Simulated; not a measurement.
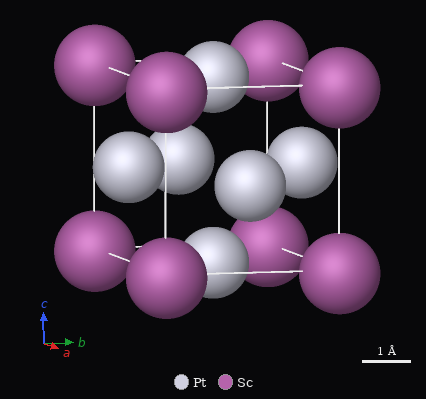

The structure above is drawn in spheres-only style and viewed slightly off an axis. Thin lines show the simulation cell, with boundary atoms drawn in all their periodic places.

```xyz
4
Lattice="3.8624 0.0836 0.0005 0.0836 3.9014 -0.0620 0.0005 -0.0620 3.9699" Properties=species:S:1:pos:R:3 pbc="T T T"
Pt    3.8784    1.9662    1.8194
Pt    2.0121    3.8806    1.9495
Pt    1.9407    1.8692    3.8577
Sc    3.8237    0.0531    3.8919
```

Calculation details: DFT, PAW plane waves, PBE, spin-orbit; a basis cut at 420 eV, a 5×5×5 k-point mesh, Fermi-Dirac smearing of 0.1 eV, no moments seeded, so the run stays non-magnetic, spinor wavefunctions. The pressure of the cell is 19 GPa.

Give the Bader charge of each element.

Answer. Sc +1.60 e; Pt -0.53 e.

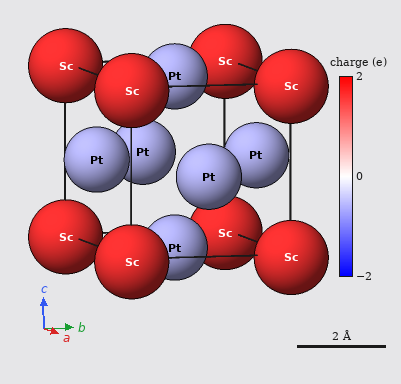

The atoms coloured by those charges.

The picture shows a generated cell, made by putting these elements into a known structure type (the compound may or may not exist in this form), with the atoms shaken; the geometry isn't optimised. It was run through an electronic-structure code as a DFT input.

At this level of theory the cell isn't at rest (compressed, at 19 GPa and force components up to 1.4 eV/Å), so its distances can differ from those at equilibrium, the more so the softer the solid.

Time and hardware: the run behind this (4 atoms in its input) took 60 s of wall time on 2 threads of Intel Xeon Platinum 8375C (Ice Lake), with a peak memory of 0.89 GiB. The command was `dft run input.yaml --threads 2 --pin off --max-ram 5120MiB --backend cpu --events-out ev --progress --plain --runs-dir out`. The host was shared with other jobs. The program was a development build.
